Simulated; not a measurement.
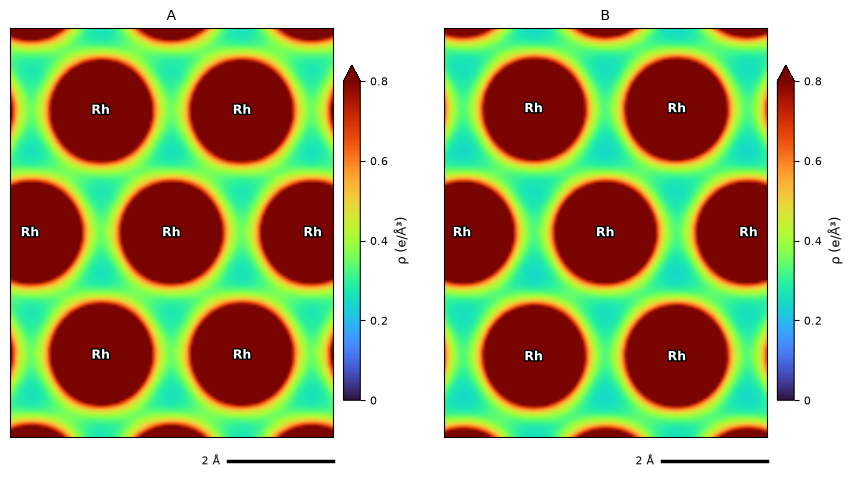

Rh. The valence pseudo-density of two cells that differ in size, on the (001) plane of each (indices in the axes of the calculation cell), at one length scale and on one colour scale: B has 14.3 Å³ an atom and A 13.8.

The calculation used DFT, r2SCAN, plane waves (500 eV) with PAW, scalar-relativistic.

Core electrons are frozen (PAW), and the valence fields are smoothed inside the atomic spheres.

The larger cell:

```
Rh
1.0
    -1.84064    1.51156    1.34823
     1.51156   -1.84064    1.34823
     3.40600    3.40600   -1.95095
Rh
2
Direct
  0.95840 0.04160 0.00000
  0.79160 0.20840 0.50000
```

The smaller cell: a = 2.701 Å, b = 2.701 Å, c = 5.129 Å, α = 105.29°, β = 105.29°, γ = 120.01°.

Question: What changes from the larger cell to the smaller?

Answer: From the larger cell to the smaller, one Rh–Rh contact goes from 2.74 to 2.70 Å, and the density at its midpoint from 0.33 to 0.35 e/Å³.

Cost: of two timed runs behind this (inputs of 2 atoms), the shorter took 3.6 min of wall time and the longer 5.7 min, on 2 threads of Arm Neoverse V1. Among them: r2SCAN equation of state, 3.6 min. The hosts were shared with other jobs. The program was a development build.
